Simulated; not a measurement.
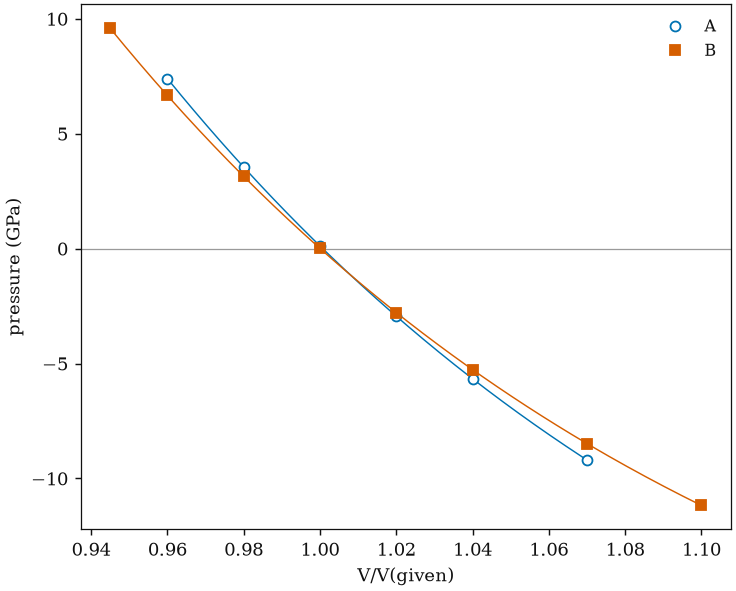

The plot gives the computed pressure against V/V(given), with one curve for each functional, for SrIr₂ (space group Fd-3m). The labels are replaced by letters. In alphabetical order the cases are: PBE; r2SCAN.

Calculation: plane-wave density functional theory, PAW datasets, Gaussian smearing 0.05 eV: equation of state, the given cell scaled in volume with shape and atoms relaxed at each volume (as far as symmetry leaves them free); third-order Birch-Murnaghan fit. All runs: no spin polarisation.

| setting | value |
| --- | --- |
| PAW set | soft_2 |
| k mesh | 6×6×6 |

### Which letter stands for which functional?

A: r2SCAN; B: PBE.

Cost: 14 of the runs behind this took 0.71 to 19 s of wall time each (median 1.6 s), on 4 threads of Intel Xeon 6975P-C (Granite Rapids) or Intel Xeon Platinum 8488C (Sapphire Rapids). Shared hosts; development build.
